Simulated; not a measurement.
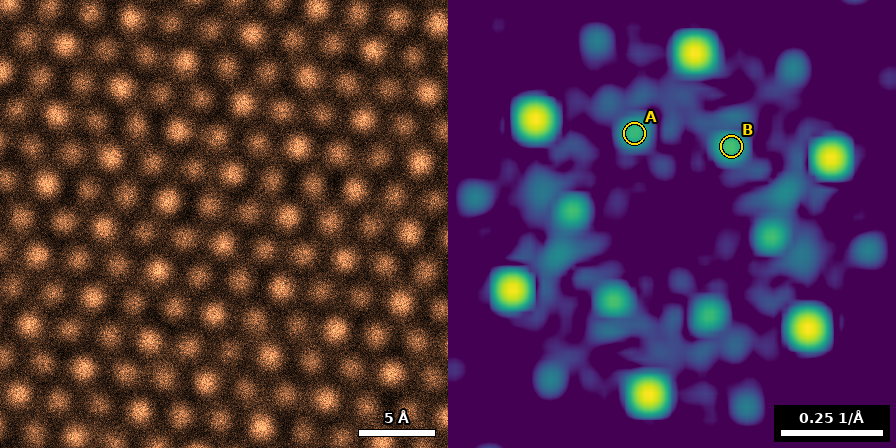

HAADF-like image of EuAg₂ (P6/mmm, No. 191) along [001]. The image is simulated as a sum over atoms of Z^1.7, blurred by a 1.30 Å probe (no channelling). The probe carries 25 % of its weight in a tail 2.5 times as wide. Shot noise and the speckle of an amorphous layer were added. Atomic positions: coordinates from a relaxation at fixed volume with DFT PBEsol, scalar-relativistic, plane waves, PAW; the starting structure was generated, so it need not be a known form of this composition.

The right panel is the modulus of the image's Fourier transform on a logarithmic scale.

a = 4.724 Å, b = 4.724 Å, c = 3.773 Å, α = 90.00°, β = 90.00°, γ = 120.00°

> Index the marked spots and give their plane spacings (the zone axis points at the viewer; indices equivalent by symmetry, or all signs reversed, are as good).

A: (-1 0 0), d = 4.09 Å; B: (-1 1 0), d = 4.09 Å. A and B enclose 60°, and every spot obeys the zone law hu + kv + lw = 0 for [001].

Run time: the PBEsol fixed-volume relaxation behind this (3 atoms in its input) took 34 s of wall time on 4 threads (processor not recorded). The command was `dft run input.yaml --threads 4 --pin off --max-ram 4096MiB --backend cpu --events-out ev --progress --plain --runs-dir out`. The program was a development build.
